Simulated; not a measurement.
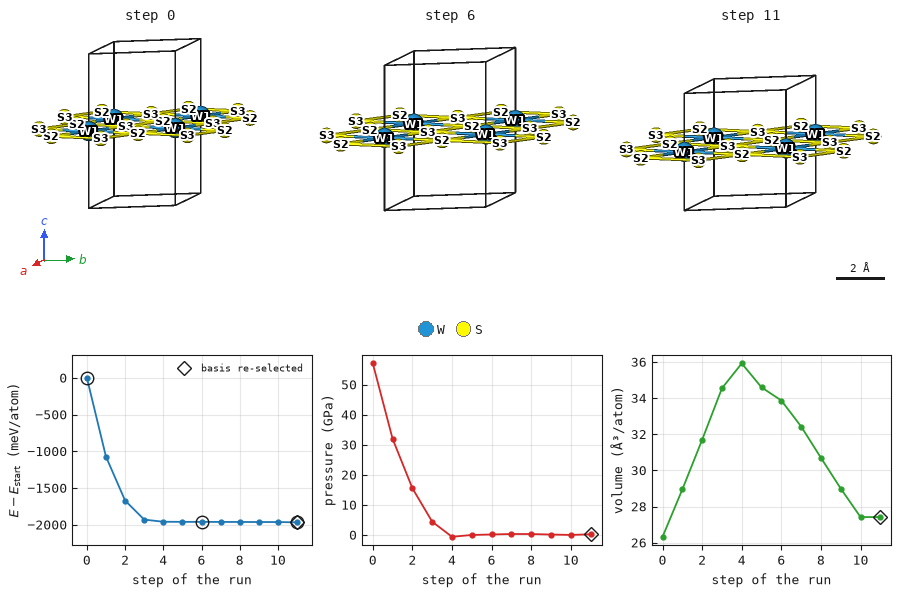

Frames of a relaxation of a crystal of WS$_{2}$ (a generated structure, set up in P6/mmm) (coarse preliminary run), marked on the history of the run. The picture is a ball-and-stick view of the cell of the calculation, seen slightly off an axis.

Method: DFT PBE, scalar-relativistic, plane waves, PAW. (plane-wave cutoff 420 eV; k-point mesh 6 × 6 × 4; occupations gaussian; smearing width 0.1 eV; collinear spin; cell and atoms relaxed; force threshold 0.04 eV/Å; at most 70 steps)

Describe the path.

Over 10 accepted moves (11 points after the start) the energy falls by 1968 meV per atom. All forces vanish by symmetry, so only the cell relaxes. The pressure goes from 57.05 to 0.21 GPa. The SCF was repeated once at an unchanged geometry on a basis and grid sized afresh for the cell, which shifted the energy by 4.1 meV per atom at most. The atoms keep their places relative to the cell (all moves are under 0.005 Å). Cell: a = b 3.735 → 4.377 Å (+17.2 %), c 6.537 → 4.958 Å (−24.2 %). Volume +4.1 %. Near-neighbour distances that change, for instance: W1–S2 2.156 → 2.527 Å, S2–S3 2.156 → 2.527 Å. The space group stays P6/mmm (No. 191). Energy changes below include the shifts from bases selected anew. From step 0 to 6: volume +28.7 %, energy −1961 meV per atom. From step 6 to 11: volume −19.0 %, energy −6.4 meV per atom.

```json
{"step": "0", "E − E(0), meV/atom": "0.00", "pressure, GPa": "57.05", "volume, Å³/atom": "26.324", "note": ""}
{"step": "1", "E − E(0), meV/atom": "-1073.34", "pressure, GPa": "31.96", "volume, Å³/atom": "28.950", "note": ""}
{"step": "2", "E − E(0), meV/atom": "-1670.53", "pressure, GPa": "15.52", "volume, Å³/atom": "31.694", "note": ""}
{"step": "3", "E − E(0), meV/atom": "-1930.23", "pressure, GPa": "4.39", "volume, Å³/atom": "34.545", "note": ""}
{"step": "4", "E − E(0), meV/atom": "-1959.53", "pressure, GPa": "-0.62", "volume, Å³/atom": "35.921", "note": ""}
{"step": "5", "E − E(0), meV/atom": "-1960.88", "pressure, GPa": "-0.02", "volume, Å³/atom": "34.594", "note": ""}
{"step": "6", "E − E(0), meV/atom": "-1961.18", "pressure, GPa": "0.15", "volume, Å³/atom": "33.868", "note": ""}
{"step": "7", "E − E(0), meV/atom": "-1961.73", "pressure, GPa": "0.31", "volume, Å³/atom": "32.428", "note": ""}
{"step": "8", "E − E(0), meV/atom": "-1962.43", "pressure, GPa": "0.29", "volume, Å³/atom": "30.694", "note": ""}
{"step": "9", "E − E(0), meV/atom": "-1963.06", "pressure, GPa": "0.13", "volume, Å³/atom": "28.993", "note": ""}
{"step": "10", "E − E(0), meV/atom": "-1963.44", "pressure, GPa": "0.00", "volume, Å³/atom": "27.416", "note": ""}
{"step": "11", "E − E(0), meV/atom": "-1967.59", "pressure, GPa": "0.21", "volume, Å³/atom": "27.416", "note": "same geometry, new basis"}
```

The PBE cell relaxation behind this (3 atoms in its input) took 53 s of wall time on one thread of Intel Xeon Platinum 8259CL (Skylake/Cascade Lake), with a peak memory of 0.42 GiB. Command: `dft run input.yaml --threads 1 --pin off --max-ram 2560MiB --backend cpu --events-out ev --progress --plain --runs-dir out`. The host was shared, and the program was a development build.
